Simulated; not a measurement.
Structure (in its standard cell), the end point of a relaxation at fixed volume with the program, DFT PBE, scalar-relativistic, plane waves, PAW; the starting structure was generated, so it need not be a known form of this composition:

```
Th N
1.0
     4.16196    0.00000    0.00000
     0.00000    4.16196    0.00000
     0.00000    0.00000    5.96659
Th N
2 2
Direct
  0.50000 0.00000 0.18377
  0.00000 0.50000 0.81623
  0.00000 0.00000 0.00000
  0.50000 0.50000 0.00000
```

Predict the [110] zone-axis pattern (80 kV, kinematic, B = 0.5 Å²).

The spots form a rectangular net whose two shortest vectors correspond to d = 5.97 Å and 2.94 Å, 90.0° apart. They are 0 0 1 and 1 -1 0. The pattern has symmetry 2mm. Reflections such as 0 0 4, 2 -2 -4, 2 -2 4 are allowed but too weak to see at this display level.

Strongest reflections with d > 0.94 Å, one of each family (|F|² from tabulated Gaussian fits of the electron scattering factors, times a small damping for the curvature of the Ewald sphere):

| hkl | d (Å) | I (strongest = 100) |
| --- | --- | --- |
| 1 -1 0 | 2.943 | 100 |
| 0 0 1 | 5.967 | 96 |
| 1 -1 3 | 1.648 | 56 |
| 1 -1 2 | 2.095 | 53 |
| 2 -2 0 | 1.471 | 46 |
| 0 0 3 | 1.989 | 41 |

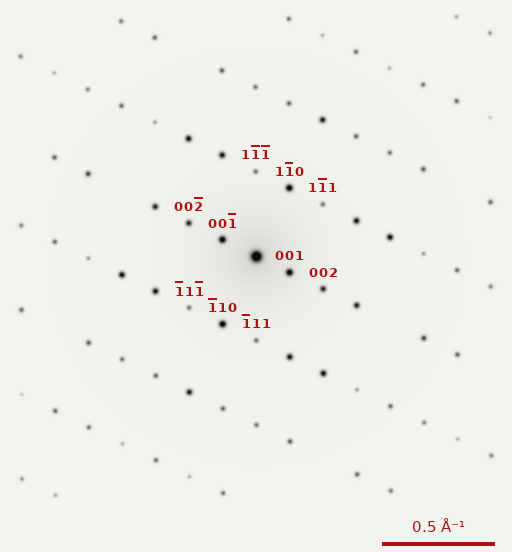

Calculated pattern, seen from the source side with [110] pointing towards the source.

Time and hardware: a run of the PBE fixed-volume relaxation behind this (4 atoms in its input) took 21 s (wall time) on 2 threads of Arm Neoverse V1, with a peak memory of 0.44 GiB. Command: `dft run input.yaml --threads 2 --pin off --max-ram 3072MiB --backend cpu --events-out ev --progress --plain --runs-dir out`. The host was shared with other jobs. The program was a development build.
